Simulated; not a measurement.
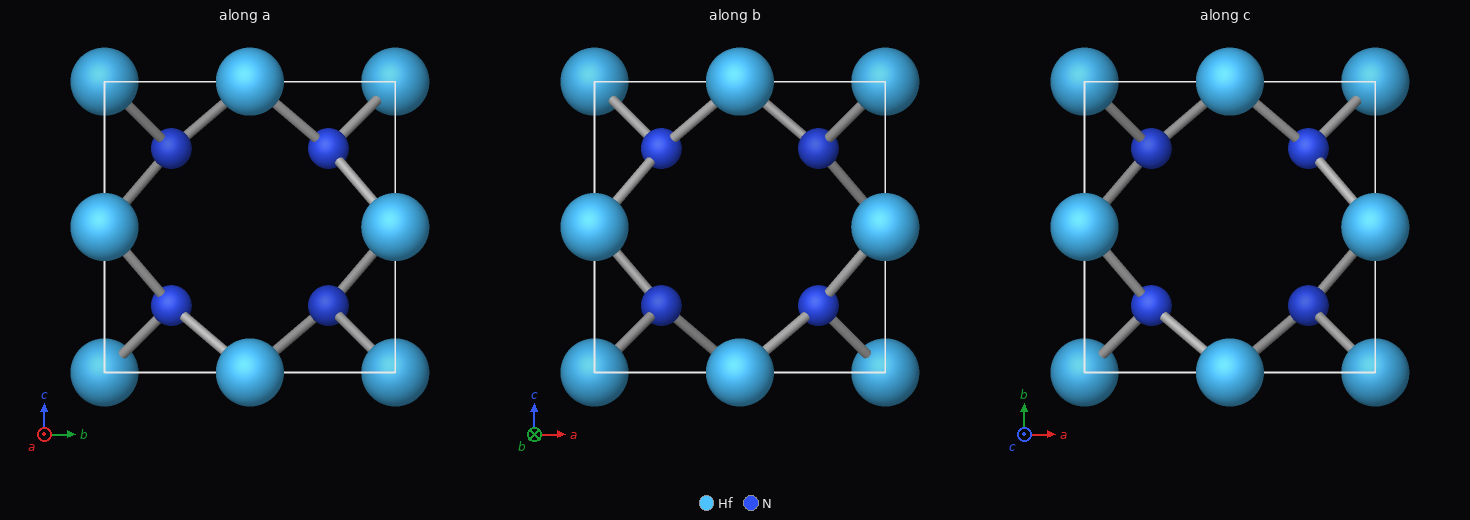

Ball-and-stick model, viewed along the a axis, along the b axis and along the c axis. The parallelepiped is the conventional unit cell.

Lattice parameters: a = 4.895 Å, b = 4.895 Å, c = 4.895 Å, α = 90.00°, β = 90.00°, γ = 90.00°. Put a along x and b in the xy plane.

Write the structure as a POSCAR file, with free fractional coordinates to two decimals.

```
Hf N
1.0
     4.895    0.000    0.000
     0.000    4.895    0.000
     0.000    0.000    4.895
Hf N
3 4
Direct
  0.00 0.00 0.50
  0.50 0.00 0.00
  0.00 0.50 0.00
  0.77 0.23 0.23
  0.23 0.77 0.23
  0.23 0.23 0.77
  0.77 0.77 0.77
```

The model was built from a structure type filled with these elements by a generator (whether the compound takes this form wasn't checked). Earlier steps of the study may have refined or changed the cell and positions. A calculation with the program used it as input.

The PBE single point behind this (7 atoms in its input) took 2.1 min of wall time on one thread of Arm Neoverse V2, with a peak memory of 0.59 GiB. The host was shared with other jobs. The program was a development build.
